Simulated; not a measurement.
System LaSi2 (space group I4/mmm, No. 139); source of the atomic positions: coordinates from a relaxation with DFT PBEsol, scalar-relativistic, plane waves, PAW; the starting structure was generated, so it need not be a known form of this composition.

```
La Si
1.0
     3.40242    0.00000    0.00000
     0.00000    3.40242    0.00000
     0.00000    0.00000   10.54617
La Si
2 4
Direct
  0.00000 0.00000 0.00000
  0.50000 0.50000 0.50000
  0.00000 0.00000 0.29149
  0.50000 0.50000 0.20851
  0.50000 0.50000 0.79149
  0.00000 0.00000 0.70851
```

Bonds are taken as Si–Si below 2.9 Å; La is left out of the net, as the electropositive filling of the structure. Atoms with one bond or none are removed and atoms with two bonds are replaced by edges, until no such atom is left.

Derive the underlying net.

The result is a uninodal 4-connected, two-periodic (layers) net: Si is a 4-connected node. It is the sql net, known from the square lattice. The layers lie parallel to (001).

```
node  links  point symbol  coordination sequence
  Si      4         4⁴·6²  4 8 12 16 20 24 28 32
```

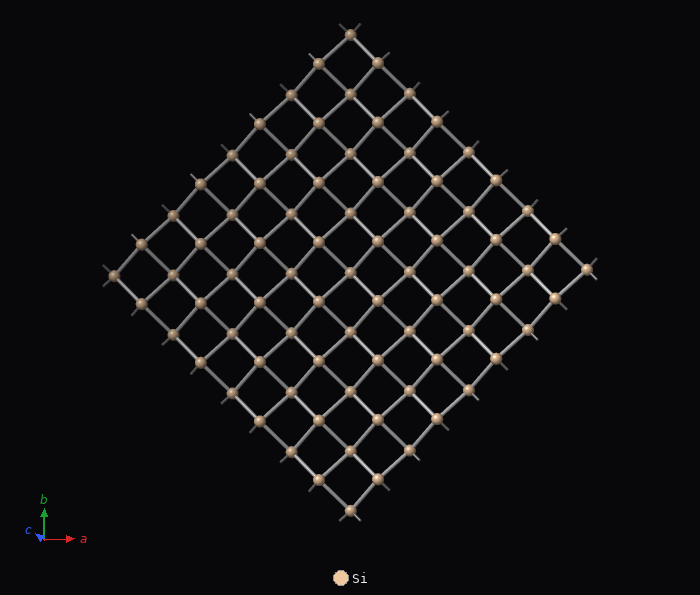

Nodes are coloured by element. One layer is drawn. Edges to nodes outside the piece are drawn as stubs.

Run time: the PBEsol elastic-constant run behind this (3 atoms in its input) took 59 s on 4 threads (processor not recorded). The program was a development build.
